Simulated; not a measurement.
# MgO (Fm-3m), small polaron or free electron

Question: is an added electron in MgO (Fm-3m) a free carrier or a small polaron? The trial puts it on one Mg atom. The model is a cell of 128 host atoms; several levels of theory are compared, with their cost.

Method: plane-wave PAW DFT, HSE06 form with 0.35 exact exchange; relaxation of all atoms of a supercell at fixed charge in a uniform background.

**1. The starting structure**

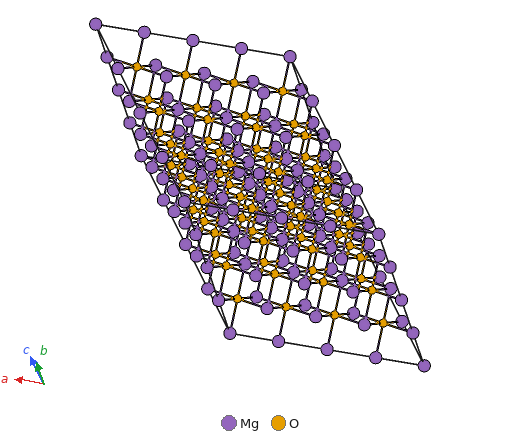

The cell as given, from a free direction (magnesium purple, oxygen orange). Bonds to atoms that aren't drawn are left out. Some periodic images of atoms are drawn too.

The cell holds 128 atoms: 64 Mg and 64 O. Its edges and angles: a = 11.919 Å, b = 11.919 Å, c = 11.919 Å, α = 60.0°, β = 60.0°, γ = 60.0°. It derives from MgO (space group Fm-3m). Nearest the centre at fractional (0.500, 0.500, 0.500): Mg85 at 0.00 Å, O54 at 2.21 Å, O78 at 2.21 Å, O84 at 2.21 Å, O76 at 2.21 Å, O46 at 2.21 Å, O52 at 2.21 Å, Mg93 at 2.98 Å. The cell carries charge −1.

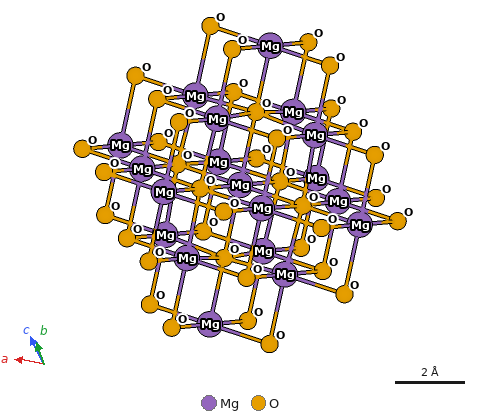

The atoms within 5 Å of the centre.

Known beforehand: the electronic dielectric constant, 3.25, and the static one, 10.36, computed on the host (DFPT, PBEsol).

The cell's shortest repeat is 11.9 Å.

The centre named in tables marks the trial (one Mg atom), and distances without another origin count from it. The distances above are those of the displaced start.

**2. Relaxation with the electron, HSE06 (α = 0.35)**

A share of exact exchange removes much of the self-interaction that would spread the carrier over the cell. The share of exact exchange was chosen, not fitted; 1/ε∞ of the host is 0.31. A carrier doesn't trap itself from the perfect lattice, where equivalent sites compete, so the atoms around the trial site start displaced and the spin starts there. The total moment is locked to that of one carrier.

qm1_M1_trap.hrelax/input.yaml reads:

```yaml
crystal:
  lattice:
    - [0.0, 8.42811523, 8.42811523]
    - [8.42811523, 0.0, 8.42811523]
    - [8.42811523, 8.42811523, 0.0]
  atoms:
    - { symbol: Mg, position: [0.0, 0.0, 0.0] }
    - { symbol: O, position: [0.125, 0.125, 0.125] }
[... 13 atom lines left out ...]
    - { symbol: O, position: [0.125, 0.375, 0.875] }
[... 5 atom lines left out ...]
    - { symbol: O, position: [0.125, 0.625, 0.625] }
[... 5 atom lines left out ...]
    - { symbol: O, position: [0.125, 0.875, 0.375] }
[... 11 atom lines left out ...]
    - { symbol: O, position: [0.375, 0.125, 0.875] }
[... 3 atom lines left out ...]
    - { symbol: O, position: [0.375, 0.375, 0.375] }
[... 1 atom line left out ...]
    - { symbol: O, position: [0.369067, 0.369067, 0.630933] }
    - { symbol: Mg, position: [0.25, 0.25, 0.75] }
    - { symbol: O, position: [0.375, 0.375, 0.875] }
[... 3 atom lines left out ...]
    - { symbol: O, position: [0.369067, 0.630933, 0.369067] }
    - { symbol: Mg, position: [0.25, 0.5, 0.5] }
    - { symbol: O, position: [0.369067, 0.630933, 0.630933] }
    - { symbol: Mg, position: [0.25, 0.5, 0.75] }
    - { symbol: O, position: [0.375, 0.625, 0.875] }
[... 1 atom line left out ...]
    - { symbol: O, position: [0.375, 0.875, 0.125] }
    - { symbol: Mg, position: [0.25, 0.75, 0.25] }
    - { symbol: O, position: [0.375, 0.875, 0.375] }
    - { symbol: Mg, position: [0.25, 0.75, 0.5] }
    - { symbol: O, position: [0.375, 0.875, 0.625] }
    - { symbol: Mg, position: [0.25, 0.75, 0.75] }
[... 4 atom lines left out ...]
    - { symbol: O, position: [0.625, 0.125, 0.375] }
[... 1 atom line left out ...]
    - { symbol: O, position: [0.625, 0.125, 0.625] }
[... 5 atom lines left out ...]
    - { symbol: O, position: [0.630933, 0.369067, 0.369067] }
    - { symbol: Mg, position: [0.5, 0.25, 0.5] }
    - { symbol: O, position: [0.630933, 0.369067, 0.630933] }
    - { symbol: Mg, position: [0.5, 0.25, 0.75] }
    - { symbol: O, position: [0.625, 0.375, 0.875] }
[... 1 atom line left out ...]
    - { symbol: O, position: [0.625, 0.625, 0.125] }
    - { symbol: Mg, position: [0.5, 0.5, 0.25] }
    - { symbol: O, position: [0.630933, 0.630933, 0.369067] }
    - { symbol: Mg, position: [0.5, 0.5, 0.5], spin: 1.0 }
    - { symbol: O, position: [0.625, 0.625, 0.625] }
    - { symbol: Mg, position: [0.5, 0.5, 0.75] }
[... 3 atom lines left out ...]
    - { symbol: Mg, position: [0.5, 0.75, 0.25] }
    - { symbol: O, position: [0.625, 0.875, 0.375] }
    - { symbol: Mg, position: [0.5, 0.75, 0.5] }
[... 13 atom lines left out ...]
    - { symbol: Mg, position: [0.75, 0.25, 0.25] }
    - { symbol: O, position: [0.875, 0.375, 0.375] }
    - { symbol: Mg, position: [0.75, 0.25, 0.5] }
    - { symbol: O, position: [0.875, 0.375, 0.625] }
    - { symbol: Mg, position: [0.75, 0.25, 0.75] }
[... 2 atom lines left out ...]
    - { symbol: O, position: [0.875, 0.625, 0.125] }
    - { symbol: Mg, position: [0.75, 0.5, 0.25] }
    - { symbol: O, position: [0.875, 0.625, 0.375] }
    - { symbol: Mg, position: [0.75, 0.5, 0.5] }
[... 5 atom lines left out ...]
    - { symbol: Mg, position: [0.75, 0.75, 0.25] }
[... 4 atom lines left out ...]
    - { symbol: O, position: [0.875, 0.875, 0.875] }
  host:
    repeats: [4, 4, 4]
    atoms:
      - { symbol: Mg, position: [0.0, 0.0, 0.0] }
      - { symbol: O, position: [0.5, 0.5, 0.5] }
total_charge: -1
basis:
  ecutwfc: 420
  xc_grid: 2
hamiltonian:
  xc: { preset: hse06, exx: 0.35 }
kpoints:
  mp_grid: { grid: [1, 1, 1] }
magnetization:
  spin_polarized: true
  initial_magnetization: 1
  spin_locking: { lock_magnetization: hard }
scf:
  occupations: { method: fixed }
  max_iter: 80
output:
  forces: true
  charged_corrections:
    epsilon: 3.25
    static_epsilon: 10.36
    defect_position: [0.5, 0.5, 0.5]
relax:
  f_tol: 0.03
  max_steps: 45
  random_displacement: { amplitude: 0.02, seed: 6374 }
checkpoint:
  write: "../qm1_M1_trap.hrelax.run"
  compress: false
  write_wavefunctions: true
  write_every: 100000
```

The run is started by

```bash
> dft run input.yaml --threads 32 --pin off --max-ram 131891MiB --backend cuda --events-out ev --progress --plain --runs-dir out
```

Numbers of over 12 decimals in the logs are rounded to 6 here.

What it wrote:

```text
[... repeated set-up lines and file paths are left out, and long positions are rounded to six places ...]
exact exchange: scf.exx.singularity resolves to wigner_seitz, which cuts the screened interaction at the faces of the exchange supercell's Wigner-Seitz cell, so that each pair interacts once, at the shortest of its separations (the periodic images that this [...]
Engine: dft, aarch64-unknown-linux-gnu
Pseudopotentials: kind: paw
Pseudopotential: Mg, paw, valence charge 10, recommended cutoff 420 eV (normal), Mg.paw
Pseudopotential: O, paw, valence charge 6, recommended cutoff 420 eV (normal), O.paw
Functional definition: unnamed
  parameter a_1 = 0.35
  parameter omega_1 = 0.207870/angstrom
  exchange = pbe_x + (-a_1)*pbe_x_sr(omega_1) + a_1*exact_x_sr(omega_1)
  correlation = pbe_c
davidson cushion auto → on  (no smearing: the cushion is to keep the highest requested band from converging to the state above it; pin scf.eigensolver.cushion to override)
[...]
Crystal: 128 atoms, lattice volume = 1197.351 Å³
Basis set: ecut = 420 eV, 23409 PW (Γ), exchange–correlation on 160×160×160 points (8 copies of the dense FFT grid, shifted against one another)
Bands: 641, of which v1, the nominal top of the filled ones, is band 513 counted from 1 (512 counted from 0)
Symmetry: 1 space group operations
k-points: 1
Non-local potential: Mg, projectors of the file, l = 0: 3, l = 1: 2, l = 2: 1
Non-local potential: O, projectors of the file, l = 0: 2, l = 1: 2, l = 2: 1
PAW form: soft (Blöchl's): semilocal exchange-correlation on the pseudo side does not see the compensation charge
PAW frozen core: Mg, regenerated for the run's functional, and the local potential with it (the file was generated under x = pbe(κ = 0.804, μ = 0.219515), c = pbe(β = 0.066725))
PAW frozen core: O, regenerated for the run's functional, and the local potential with it (the file was generated under x = pbe(κ = 0.804, μ = 0.219515), c = pbe(β = 0.066725))
PAW one-centre angular grid: Mg, 110 points (default); XC on 96 Gauss nodes
PAW one-centre angular grid: O, 110 points (default); XC on 96 Gauss nodes
Initial density: superposition of atomic densities (chi_scale 0.1, normalization cell, long waves kept (reshape's long-wave potential 0.06 eV rms))
Starting moments: Σ|m| = 1 μB on 1 of 128 sites
Initial wavefunctions: pseudopotential atomic-orbital guess
[...]
Functional: x = pbe(κ = 0.804, μ = 0.219515), c = pbe(β = 0.066725), warm-up for x = pbe(κ = 0.804, μ = 0.219515) + 0.35 (exact − pbe) at short range (hse, ω = 0.207870 Å⁻¹), c = pbe(β = 0.066725)
iter 1 solved again at ethr=2.99e-3 eV; its pass at ethr=1.00e-1 eV (dr2=3.06e1 eV) is discarded
SCF iter   1: F=—  HF=-159610.812697 eV  |Δ(HF+E_count)|=         —  Δρ=3.87e-2 (↑3.59e-2 ↓3.87e-2)  dr2=3.04e1  dr2_m=2.13e0  M=1.000 μB ∫|m|=1.013 μB  Hψ=7516
preconditioner: auto → none  [insulator: Δε(μ)=2.113 eV  Ē_g=15.710 eV  n_scr=338 (ndim 8)  ℏωp=24.3 eV  f_vac=0.000]
SCF iter   2: F=—  HF=-159608.003396 eV  |Δ(HF+E_count)|=    2.81e0  Δρ=2.52e-2 (↑2.33e-2 ↓2.52e-2)  dr2=1.26e1  dr2_m=1.06e0  M=1.000 μB ∫|m|=1.015 μB  Hψ=2822
[...]
SCF iter  10: F=-159610.137446 eV  HF=-159610.137446 eV  |Δ(HF+E_count)|=   3.13e-7  Δρ=2.34e-6 (↑2.34e-6 ↓2.12e-6)  dr2=4.10e-8  dr2_m=3.95e-8  M=1.000 μB ∫|m|=1.037 μB  Hψ=3603
SCF 1 converged in 10 iterations: F = -159610.137446 eV  dr2 = 4.10e-8
  greatest PAW one-centre occupation: 1.000 electrons in one spin orbital (limit 2), on the Mg atom at site 110 (counted from 0), in its partial waves of l = 0
[...]
Starting moments: Σ|m| = 1 μB on 1 of 128 sites; this step starts from the density that it was given
[...]
Exchange kernel: α = 0.3500, screened, ω = 0.2079 Å⁻¹, Wigner–Seitz truncation, v(0) = 946.1872 eV·Å³, q-mesh 1×1×1, nearest image of the exchange supercell L = 11.92 Å, pair-density grid 50×50×50, without the augmentation charges, whose exchange is taken in [...]
[...]
hybrid outer 1: dexx = +5.838e-1 eV, tail = 4.27e-3 eV
[...]
hybrid outer 2: dexx = +2.469e-5 eV, tail = 1.09e-6 eV, Δε = 2.84e-3 eV (about 8.85e-5 eV left of the loop's levels), ΔF = 5.62e-3 eV/Å (tail 8.01e-4)
[...]
hybrid outer 3: dexx = +1.236e-8 eV, tail = 6.79e-8 eV, Δε = 5.69e-5 eV (about 3.13e-5 eV left of the loop's levels), ΔF = 6.77e-5 eV/Å (tail 2.86e-4)
[...]
hybrid outer 1: dexx = +3.241e0 eV, tail = 1.30e-2 eV
[...]
hybrid outer 2: dexx = +1.613e-4 eV, tail = 3.23e-5 eV, Δε = 1.22e-2 eV (about 9.53e-4 eV left of the loop's levels), ΔF = 1.68e-1 eV/Å (tail 4.72e-2)
[...]
hybrid outer 1: dexx = +2.533e0 eV, tail = 1.12e-2 eV
[...]
hybrid outer 2: dexx = +1.389e-4 eV, tail = 1.22e-5 eV, Δε = 6.19e-3 eV (about 3.23e-4 eV left of the loop's levels), ΔF = 1.30e-1 eV/Å (tail 3.64e-2)
[...]
SCF 9 converged in 3 iterations: F = -159631.237729 eV  dr2 = 4.03e-8
[...]
Frozen-core exchange: fock
SCF iter   1: F=—  HF=-159631.237729 eV  |Δ(HF+E_count)|=         —  Δρ=1.56e-6 (↑1.56e-6 ↓1.45e-6)  dr2=5.60e-8  dr2_m=2.32e-9  M=1.000 μB ∫|m|=1.055 μB  Hψ=4623  reapply=2
SCF iter   2: F=-159631.237729 eV  HF=-159631.237729 eV  |Δ(HF+E_count)|=   1.30e-8  Δρ=8.36e-7 (↑8.36e-7 ↓8.02e-7)  dr2=9.38e-9  dr2_m=1.17e-9  M=1.000 μB ∫|m|=1.055 μB sched 5.45e-12)  Hψ=3021
SCF 10 converged in 2 iterations: F = -159631.237729 eV  dr2 = 9.38e-9
[...]
hybrid outer 2: dexx = +6.589e-10 eV, tail = 2.52e-8 eV, Δε = 2.30e-5 eV (about 5.07e-5 eV left of the loop's levels), ΔF = 1.82e-4 eV/Å (tail 9.59e-4)
the filled states extend beyond the cell (their overlap across the Brillouin zone is 0.000, against 0 in a metal and nearly 1 for localised states). With one k-point a hybrid's gap, moments and forces can then be wrong. [...]
[...]
relax step   4: F+E_penalty+E_count = -159631.23772922 eV  Δ(F+E_penalty+E_count) = -1.226e-6 eV  max|allowed force component| = 6.649e-3 eV/Å  Δτ_max = 0.0000 Å  (5 SCF iters, accepted)
hybrid SCF converged: 2 outer / 5 inner (+0 warm-up), last move |dexx| = 6.59e-10 eV, tail = 2.52e-8 eV
Magnetization: 1.0000 μB (513.0000 up, 512.0000 down)
Absolute magnetization: 1.0588 μB (∫|ρ↑−ρ↓|, with the PAW one-centre terms)
Spin contamination: 0.0003 ħ² per cell (⟨S²⟩ above its minimum at these occupations)
Per-site moments (μB) at R_I (Å): [(0.00273316, 0.869031), (0.00244393, 0.868933), (0.00273255, 0.868944), [... 6 left out ...]
Free energy (F): -159631.237729 eV
Harris-Foulkes:  -159631.237729 eV  (|F-HF|=3.78e-10)
Internal energy: -159631.237729 eV  (E = F + TS)
E sigma→0 (E₀):  -159631.237729 eV
Fermi energy:    13.243594 (↑ 13.243594, ↓ 6.349801) eV
--- Per-component energies (eV) ---
  E_band       = -22989.483790
  E_kinetic    = 16480.759846
  E_local      = -102641.744048  (includes V_loc(G=0)·N_el)
  E_nonlocal   = 8990.067753
  E_hartree    = 35585.763347
  E_xc         = -4915.057734
  E_vxc        = -6208.935358  (∫ρ·V_xc dr)
  E_exx        = -6414.551005  (= α·E_x^exact, valence–valence)
  E_paw        = -24230.718594  (= ΣΔE_a)
  E_vpaw       = 2047.780899  (= ΣTr[D̂ρ^β])
  E_aug_tail   = 0.159032  (compensation charges beyond the density's cutoff)
  E_ewald      = -82480.386798
  E_core_change = -5.529547  (= ΣΔE_core)
  E_smearing   = -0.000000  (= −TS)
  E_closure    = 0.000019  (closes the sum)
  E_deformation_potential = -18.326143  (in the stress; not in F)
  Σ components = -159631.237729   (vs F -159631.237729, Δ=0.00e0)
--- Forces (eV/Å), atoms counted from 1 ---
  atom   1  Mg    -0.00074278    -0.00174660     0.00136984
  atom   2  O     -0.00095714     0.00102382     0.00239625
  [... 4 atoms left out ...]
  [... 122 more lines of this table ...]
  max |Σ_I F_I| component: 3.89e-5 eV/Å
--- Charged-cell corrections in eV (Makov–Payne, q = -1.000 e, ε = 10.360) ---
  F (periodic)     = -159631.237729  (uncorrected; the corrections below are reported, never added to it)
  E_corr1          = +0.189029  (monopole, q²α_M/2εL)
  F Makov-Payne    = -159631.048700  (F + E_corr1; no measured alignment; for a localised charge, not one spread in a band: unchecked)
  no potential alignment in this run, which stands beside a crystal: run the host's input off dft write-host-input, and read the two finished runs by dft place-levels (neither reads a slab, a wire or a sheet, whose cell leaves a vacuum)
--- Band table (eV) ---
  k-point 0 ↑: bands = ["-72.0227", "-72.0189", "-72.0186", "-72.0185", "-72.0184", "-72.0184", "-72.0184", "-72.0183", "-72.0183", [... rest cut ...]
  k-point 0 ↓: bands = ["-72.0180", "-72.0142", "-72.0138", "-72.0137", "-72.0137", "-72.0137", "-72.0136", "-72.0136", "-72.0135", [... rest cut ...]
  guard bands above this table: 59 of the run's 641 bands. The solve was not asked for them (output.publish_guard_bands: true or output.eigenvalues: true publishes all)
--- Relaxed structure (4 steps of the walk, 4 accepted, 0 SCFs on fresh bases) ---
  F+E_penalty+E_count = -159631.23772922 eV   max|allowed force component| = 6.649e-3 eV/Å
  atoms:
    - { symbol: Mg, position: [2.0187814277081104e-5, -1.8106894214043953e-5, 0.000103] }
    - { symbol: O, position: [0.124987, 0.125016, 0.125091] }
    [... 4 atoms left out ...]
  [... 122 more lines of this table ...]
```

Run time: 30 s. Hardware: 1 × NVIDIA GB200 with 32 threads of Arm Neoverse V2, shared host; peak memory 2.7 GiB; 1.8 min of CPU time.

Step by step:

```tsv
step	energy less that of the first step (eV)	largest force component (eV/Å)
1	0.0000	1.6861
2	-0.5464	0.7753
3	-0.7369	0.0095
4	-0.7369	0.0066
```

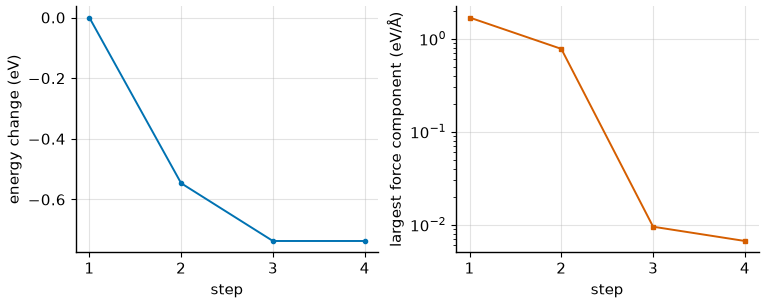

Energy and largest force along the relaxation.

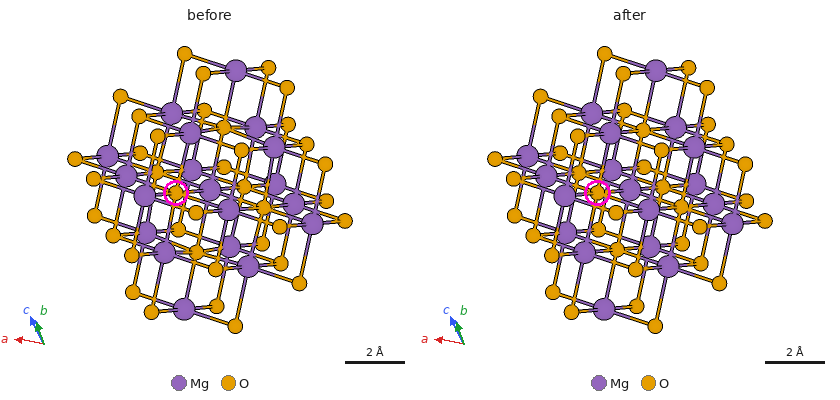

Before and after: the atoms that start within 5 Å of the centre. O84, which moves most, is ringed if it is among them.

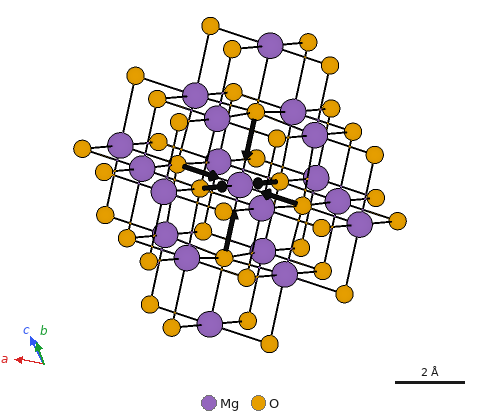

Displacements in the relaxation from the typed sites near the centre, exaggerated; the longest in the cell stands for 0.10 Å.

The atoms that moved most (Å, from the sites as typed, ahead of the random displacement):

```tsv
atom	dx	dy	dz	length
O84	0.000	0.000	-0.100	0.100
O54	-0.100	0.000	0.000	0.100
O76	0.100	0.000	0.000	0.100
O52	0.000	0.100	0.000	0.100
O46	0.000	0.000	0.100	0.100
O78	0.000	-0.099	0.000	0.099
```

The moves above count from the input, in which the atoms at the trial site were already displaced.

The atoms nearest to the centre after the run:

```tsv
atom	distance (Å)
Mg85	0.001
O76	2.106
O52	2.106
O46	2.107
O84	2.107
O54	2.108
O78	2.108
Mg83	2.978
Mg115	2.979
Mg53	2.979
Mg91	2.979
Mg77	2.979
Mg61	2.980
Mg109	2.980
Mg117	2.980
Mg93	2.980
```

The sizes of the moments in the atoms' spheres add to about 0.3 μB, shared by more than 30 atoms in effect: the carrier has spread out.

**3. The states that it is compared with**

Its energy has a meaning only beside the cell without the carrier and the carrier left in the undistorted cell, under the same functional.

Times on 1 × NVIDIA GB200 with 32 threads of Arm Neoverse V2, shared host:

```tsv
charge	start	kind	largest moment on one atom (μB)	time
0	ideal sites	relaxation	-	7.5 s
−1	ideal sites	single point	0.00	13 s
```

(Part 1 of 2 ends here.)

[Logs are printed without paths, hosts, clocks, repeated set-up lines and the standing remarks that a program may print on its own settings, such as how far it seeks lower states.]

[Hosts, paths, dates, database ids (printed as entryN), source tags and the programs' standing remarks are cut or masked in the printed files.]

[For some hosts the program warned that the k-mesh of the response run may be too coarse for force constants and the static dielectric constant; such warnings are not shown here.]
